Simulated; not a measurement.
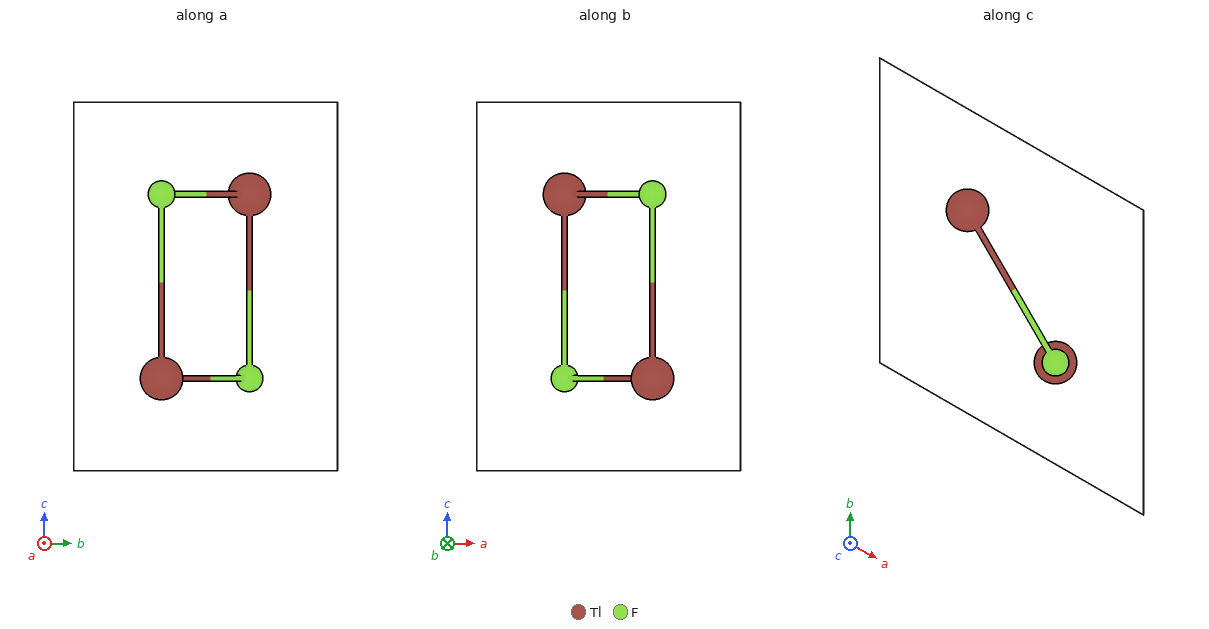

This ball-and-stick model is shown along the a axis, along the b axis and along the c axis. Lines trace the edges of the unit cell.

Lattice parameters: a = 4.6162 Å, b = 4.6162 Å, c = 5.5792 Å, α = 90.000°, β = 90.000°, γ = 120.000°.

Q: Give the structure in the form of a CIF in P1 with every atom of the cell.

A:
```cif
data_structure
_symmetry_space_group_name_H-M 'P 1'
_symmetry_Int_Tables_number 1
_cell_length_a 4.6162
_cell_length_b 4.6162
_cell_length_c 5.5792
_cell_angle_alpha 90.000
_cell_angle_beta 90.000
_cell_angle_gamma 120.000
_cell_volume 102.96
loop_
_atom_site_label
_atom_site_type_symbol
_atom_site_fract_x
_atom_site_fract_y
_atom_site_fract_z
_atom_site_occupancy
Tl1 Tl 0.3333 0.6667 0.7500 1
Tl2 Tl 0.6667 0.3333 0.2500 1
F1 F 0.3333 0.6667 0.2504 1
F2 F 0.6667 0.3333 0.7504 1
```

The cell started as a structure type filled with these elements by a generator (whether the compound takes this form wasn't checked). Earlier steps of the study may have refined or changed the cell and positions. The program was used for an electronic-structure calculation on it.

The PBE band structure behind this (4 atoms in its input) took 10 s (wall time) on 2 threads of Arm Neoverse V1, with a peak memory of 0.41 GiB. Launch command: `dft run input.yaml --threads 2 --pin off --max-ram 2211MiB --backend cpu --events-out ev --progress --plain --runs-dir out`. The host was shared, so the time is rough. The program was a development build.
